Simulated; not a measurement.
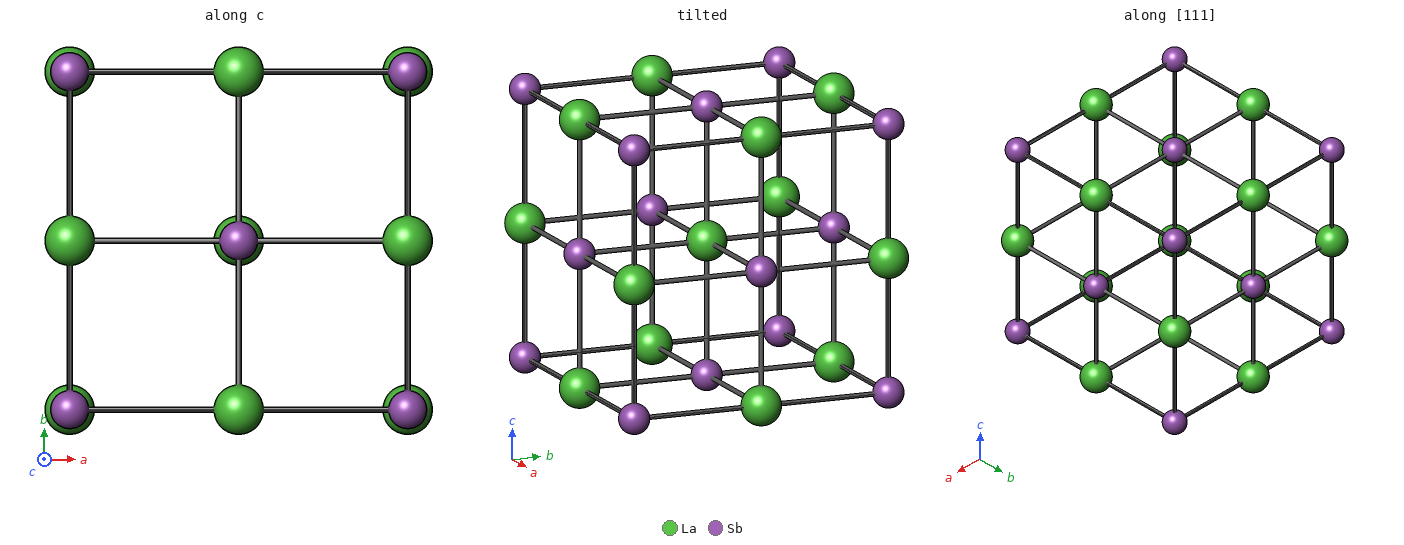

Crystal structure, ball-and-stick style, seen along the c axis, slightly off an axis and along [111]. The conventional unit cell is drawn as a box. Cell: a = 6.552 Å, b = 6.552 Å, c = 6.552 Å, α = 90.00°, β = 90.00°, γ = 90.00°.

Its composition is LaSb. Space group: Fm-3m (No. 225). Lattice: face-centred cubic. The structure is of the kind named rock salt (NaCl type). The cell has 8 atoms, namely 4 La, 4 Sb. La bonds to six Sb in an octahedral arrangement at about 3.3 Å. Sb is linked to six La in an octahedral arrangement at about 3.3 Å. The bonds build a three-dimensional framework.

The cell started as a structure type known for this compound. Earlier steps of the study may have refined or changed the cell and positions. The program was used for an electronic-structure calculation on it.

Cost: a run of the PBE single point with spin-orbit coupling behind this (2 atoms in its input) took 7.8 s (wall time) on 4 threads of Intel Xeon at 2.7 GHz, with a peak memory of 0.76 GiB. The host was shared, and the program was a development build.
